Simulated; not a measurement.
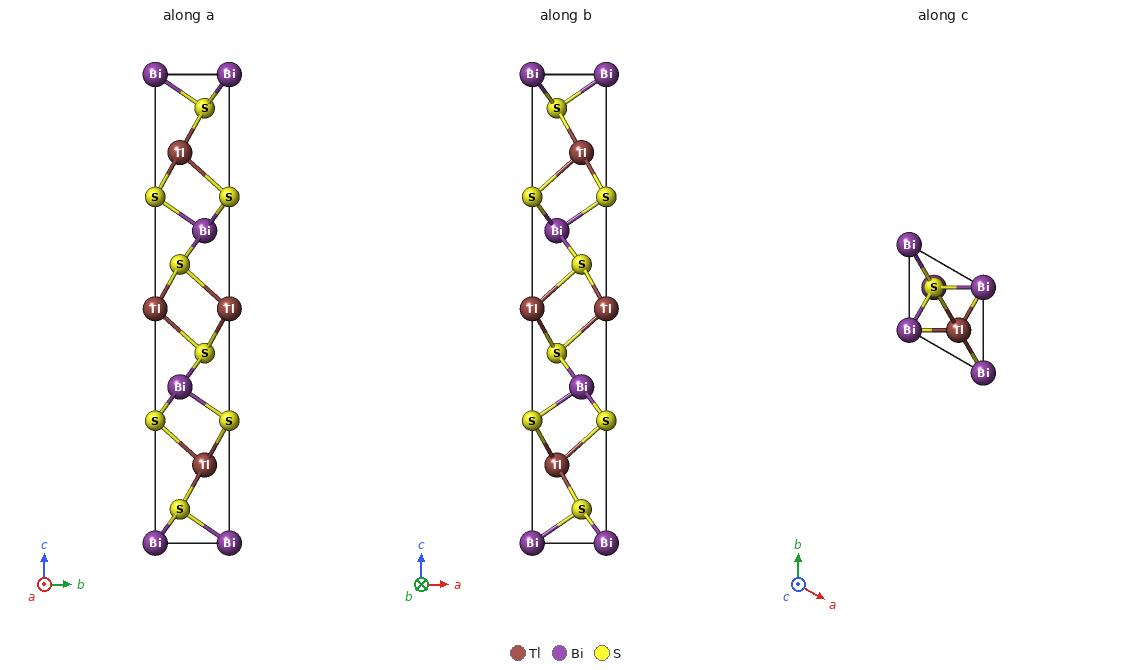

Crystal structure, ball-and-stick style, seen along the a axis, along the b axis and along the c axis. The frame is the conventional unit cell; atoms at its boundary are shown with their periodic copies.

Bonds are drawn for Bi–S up to 3.29 Å, S–Tl up to 3.25 Å (cut-off distances).

The composition is TlBiS2.

> Structure type?

Α-NaFeO₂ type.

> How far does the bonding extend?

The bonds build a three-dimensional framework.

The structure comes from a structure type known for this compound. The cell was then strained or its atoms displaced on purpose. The program was used for an electronic-structure calculation on it.

Timing: the PBEsol single point behind this (4 atoms in its input) took 6.5 s (wall time) on 4 threads (processor not recorded). The program was a development build.
